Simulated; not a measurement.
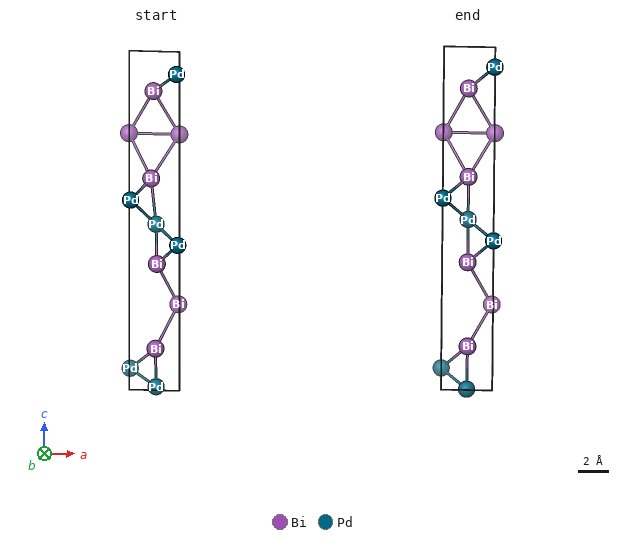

The structure of solid BiPd (a generated structure, set up in P1) (coarse preliminary run) before (left) and after (right) a relaxation, at one scale.

Style: ball-and-stick. Shown: the cell of the calculation, along the b axis.

Method: DFT PBE, scalar-relativistic, plane waves, PAW. Settings: plane-wave cutoff 420 eV; k-point mesh 6 × 6 × 1; occupations gaussian; smearing width 0.2 eV; no spin polarisation; cell and atoms relaxed; force threshold 0.025 eV/Å; at most 60 steps.

What changed between the two?

The run was cut off at its time limit before it had confirmed the relaxation, so the last structure need not be the relaxed one. After 2 geometry steps the energy has fallen by 162 meV per atom. Largest force component: 2.8 eV/Å at the start, 0.11 eV/Å at the end. Pressure: 6.75 GPa at the start and 0.93 GPa at the end. A Pd atom moves most relative to the cell: 0.29 Å roughly along [3 3 1]. By element the largest moves are Pd 0.29 Å, Bi 0.25 Å. Cell: a 3.401 → 3.454 Å (+1.6 %), b 3.556 → 3.484 Å (−2.0 %), c 22.845 → 23.136 Å (+1.3 %), α 88.6° → 89.1°, β 91.5° → 90.4°, γ 89.1° → 89.9°. Volume +0.8 %. Among the contacts that change: Pd–Pd 3.374 → 2.826 Å, Bi–Pd 2.409 → 2.836 Å, Pd–Pd 2.496 → 2.830 Å, Bi–Pd 2.566 → 2.880 Å. Bond angles that change, for instance: Bi–Bi–Bi 68.5° → 71.4°, Bi–Bi–Bi 111.5° → 108.6°, Bi–Bi–Bi 61.0° → 63.4°. The space group stays P1 (No. 1). The run took 9.5 min on 1 thread of AMD EPYC (Zen 3), on a shared host, peak memory 0.81 GiB.
